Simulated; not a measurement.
# Mg$_{2}$Si: single-point calculation

The run: single-point calculation of Mg$_{2}$Si (Fm-3m, 3 atoms in the cell). Method and program: DFT, r2SCAN, plane waves, PAW, no spin polarisation.

The structure was built on a prototype by a generator. The geometry comes from this level: r2SCAN. It belongs to a series of runs on one base structure; here: scf.n_extra_bands = 0. Figures and captions count atoms from 1; the log counts them from 0 in places.

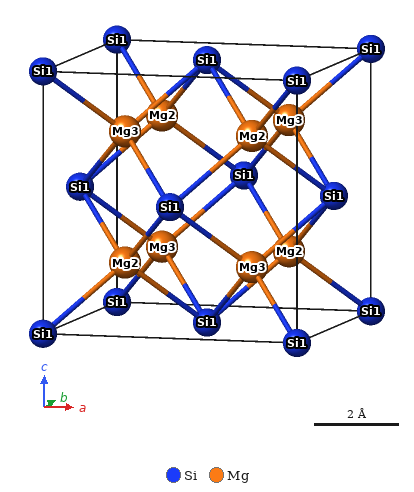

The input geometry (ball-and-stick view of the cell 4 times as large as that of the calculation, set on its symmetry axes, seen slightly off an axis; atoms are numbered from 1 in the order of the input). An atom can appear more than once, as a periodic image.

Input file:
```yaml
crystal:
  lattice:
    - [0.0, 3.1689631868, 3.1689631868]
    - [3.1689631868, 0.0, 3.1689631868]
    - [3.1689631868, 3.1689631868, 0.0]
  atoms:
    - { symbol: Si, position: [0.0, 0.0, 0.0] }
    - { symbol: Mg, position: [0.25, 0.25, 0.25] }
    - { symbol: Mg, position: [0.75, 0.75, 0.75] }
kpoints:
  mp_grid: { grid: [6, 6, 6] }
hamiltonian:
  xc: r2scan
scf:
  occupations: { method: fixed }
  n_extra_bands: 0
output:
  forces: true
  stress: true
  eigenvalues: true
```

Command:
```bash
dft run input.yaml --threads 4 --pin off --max-ram 3686MiB --backend cpu --events-out ev --progress --plain --runs-dir out
```

Output:
```
scf.n_extra_bands = 0 over 12 filled bands (N_el = 24.0): the run solves 13 bands
Engine: dft, aarch64-unknown-linux-gnu
Pseudopotentials: kind: paw
Pseudopotential: Si, paw, valence charge 4, recommended cutoff 500 eV (meta_gga), Si.paw
Pseudopotential: Mg, paw, valence charge 10, recommended cutoff 500 eV (meta_gga), Mg.paw
Functional definition: r2SCAN
  parameter k0 = 0.174
  parameter k1 = 0.065
  parameter a1 = 4.9479
  exchange = r2scan_x(k0 = k0, k1 = k1, a1 = a1)
  correlation = r2scan_c
Crystal: 3 atoms, lattice volume = 63.648 Å³
Basis set: ecut = 500 eV, 1639 PW (Γ), exchange–correlation on 144×144×144 points (64 copies of the dense FFT grid, shifted against one another)
Bands: 13, of which v1, the nominal top of the filled ones, is band 12 counted from 1 (11 counted from 0)
Symmetry: 48 space group operations
Space group: Fm-3m (ITA 225), of the structure as read, at distance tolerance 4.0e-5 Å
k-points: 16 of 216
Non-local potential: Si, projectors of the file, l = 0: 2, l = 1: 2, l = 2: 2
Non-local potential: Mg, projectors of the file, l = 0: 3, l = 1: 2, l = 2: 1
PAW form: soft (Blöchl's): semilocal exchange-correlation on the pseudo side does not see the compensation charge
PAW frozen core: Si, regenerated for the run's functional (the file was generated under x = pbe(κ = 0.804, μ = 0.2195149727645171), c = pbe(β = 0.06672455060314922))
PAW frozen core: Mg, regenerated for the run's functional (the file was generated under x = pbe(κ = 0.804, μ = 0.2195149727645171), c = pbe(β = 0.06672455060314922))
PAW one-centre angular grid: Si, 302 points (default); XC on 160 Gauss nodes
PAW one-centre angular grid: Mg, 302 points (default); XC on 224 Gauss nodes
Initial density: superposition of atomic densities (neutral atoms: chi_scale 0, normalization atom), corrected by the library's trained network
Initial wavefunctions: pseudopotential atomic-orbital guess
Functional: x = r2scan, c = r2scan; τ floored in thin density (d = 2e-4 eV/Å³)
SCF iter   1: F=—  HF=-4492.450488 eV  |F-HF|=—  |Δ(HF+E_count)|=         —  Δρ=6.76e-3  dr2=2.15e-2  dr2_τ=5.11e-3  ethr=1.77e-3  ⟨swp⟩=4.8  Hψ=1104  notcnv=0
preconditioner: auto → none  [insulator: Δε(μ)=0.313 eV  Ē_g=5.779 eV  n_scr=14 (ndim 8)  ℏωp=13.2 eV  f_vac=0.011  ε∞_Penn≈6.2]
SCF iter   2: F=—  HF=-4492.473774 eV  |F-HF|=—  |Δ(HF+E_count)|=   2.33e-2  Δρ=2.04e-3  dr2=1.65e-3  dr2_τ=6.15e-5  ethr=8.95e-5  ⟨swp⟩=2.9  Hψ=559  notcnv=0
SCF iter   3: F=—  HF=-4492.473883 eV  |F-HF|=—  |Δ(HF+E_count)|=   1.08e-4  Δρ=7.00e-4  dr2=2.24e-4  dr2_τ=3.78e-6  ethr=6.85e-6  ⟨swp⟩=3.0  Hψ=416  notcnv=0
SCF iter   4: F=—  HF=-4492.473956 eV  |F-HF|=—  |Δ(HF+E_count)|=   7.36e-5  Δρ=1.04e-4  dr2=6.10e-6  dr2_τ=9.33e-8  ethr=9.31e-7  ⟨swp⟩=2.9  Hψ=414  notcnv=0
SCF iter   5: F=—  HF=-4492.473958 eV  |F-HF|=—  |Δ(HF+E_count)|=   1.64e-6  Δρ=7.10e-6  dr2=1.50e-8  dr2_τ=9.21e-10  ethr=2.54e-8  ⟨swp⟩=2.2  Hψ=299  notcnv=0
SCF iter   6: F=-4492.473958 eV  HF=-4492.473958 eV  |F-HF|=8.71e-10  |Δ(HF+E_count)|=   5.77e-8  Δρ=1.05e-6  dr2=1.41e-9  dr2_τ=2.00e-11  ethr=6.26e-11  ⟨swp⟩=2.1  Hψ=762  notcnv=0
SCF 1 converged in 6 iterations: F = -4492.473958 eV  dr2 = 1.41e-9
  greatest PAW one-centre occupation: 1.000 electrons in one spin orbital (limit 2), on the Mg atom at site 2 (counted from 0), in its partial waves of l = 0
```

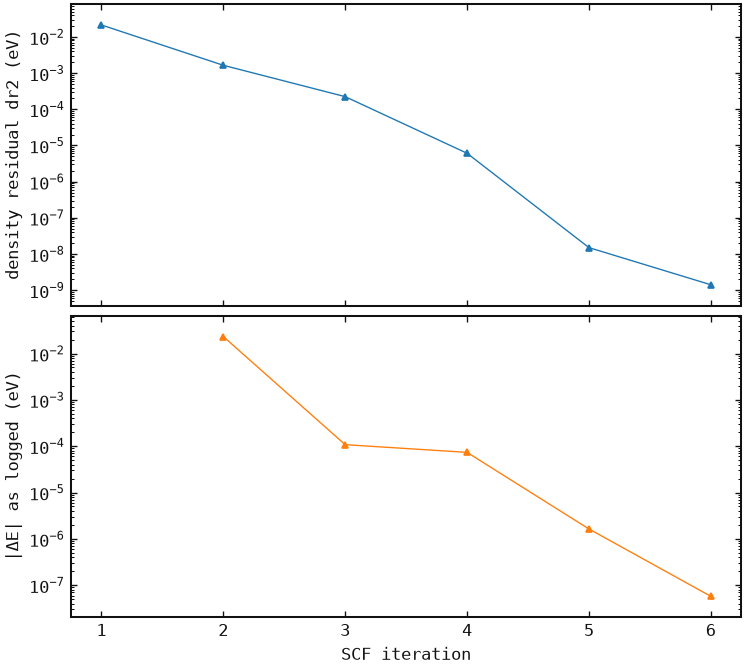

Convergence of the self-consistent field: density residual dr2 and size of the energy change against the SCF iteration. The residual falls at every step.

```
SCF converged after 6 iterations
Free energy (F): -4492.473958 eV
Harris-Foulkes:  -4492.473958 eV  (|F-HF|=8.71e-10)
Internal energy: -4492.473958 eV  (E = F + TS)
E sigma→0 (E₀):  -4492.473958 eV
Fermi energy:    5.868929 eV
--- Per-component energies (eV) ---
  E_band       = -732.483890
  E_kinetic    = 190.161333
  E_local      = -3397.351865  (includes V_loc(G=0)·N_el)
  E_nonlocal   = 216.577406
  E_hartree    = 1233.957962
  E_xc         = -105.305642
  E_vxc        = -127.525021  (∫ρ·V_xc dr)
  E_paw        = -1112.034990  (= ΣΔE_a)
  E_vpaw       = -89.108192  (= ΣTr[D̂ρ^β])
  E_aug_tail   = 0.000002  (compensation charges beyond the density's cutoff)
  E_vtau       = 6.846951  (kinetic-family band-sum trace: ∫τ·v_τ [+ j·A + Jᵃ·Aᵃ] dr)
  E_ewald      = -1518.349315
  E_core_change = -0.128849  (= ΣΔE_core)
  E_smearing   = -0.000000  (= −TS)
  E_closure    = -0.000000  (closes the sum)
  Σ components = -4492.473958   (vs F -4492.473958, Δ=0.00e0)
--- Forces (eV/Å), atoms counted from 1 ---
  atom   1  Si    -0.00000000    -0.00000000     0.00000000
  atom   2  Mg     0.00000000    -0.00000000    -0.00000000
  atom   3  Mg     0.00000000     0.00000000     0.00000000
  max |Σ_I F_I| component: 1.20e-16 eV/Å
--- Stress (GPa, compression-positive) ---
       -0.003116       0.000000      -0.000000
       -0.000000      -0.003116       0.000000
        0.000000      -0.000000      -0.003116
  P = ⅓ Tr σ = -0.0031 GPa (-0.031 kbar)
--- Band table (eV; the first three rows and the last of 16) ---
  k-point 0: bands = ["-72.9687", "-72.9655", "-38.0749", "-38.0749", "-38.0749", "-38.0593", "-38.0593", "-38.0593", "-3.6739", "5.8689", "5.8689", "5.8689", "8.3723"]
  k-point 1: bands = ["-72.9685", "-72.9657", "-38.0740", "-38.0739", "-38.0739", "-38.0605", "-38.0604", "-38.0604", "-3.4123", "4.1611", "5.6124", "5.6124", "8.2568"]
  k-point 2: bands = ["-72.9679", "-72.9663", "-38.0714", "-38.0711", "-38.0711", "-38.0636", "-38.0633", "-38.0633", "-2.7166", "2.0196", "5.2620", "5.2620", "7.7973"]
  k-point 15: bands = ["-72.9673", "-72.9668", "-38.0786", "-38.0774", "-38.0721", "-38.0625", "-38.0573", "-38.0565", "-1.5445", "1.7064", "2.8036", "3.2659", "7.8848"]
```

Summary:

```tsv
quantity	value
outcome	converged
space group (tolerance 0.01 Å)	Fm-3m (225)
electrons treated	24
free energy	−4492.4740 eV
Fermi energy	5.869 eV
gap on the k-point mesh	0.44 eV
pressure	0.00 GPa
largest force (length of the vector)	under 0.001 eV/Å
hardware	4 threads of Arm Neoverse V1, 24 GiB of memory available, shared host
wall time	1.1 s (CPU time 3.6 s)
peak memory	0.49 GiB
```

Remarks:

Settings chosen away from the usual ones: scf.n_extra_bands = 0.
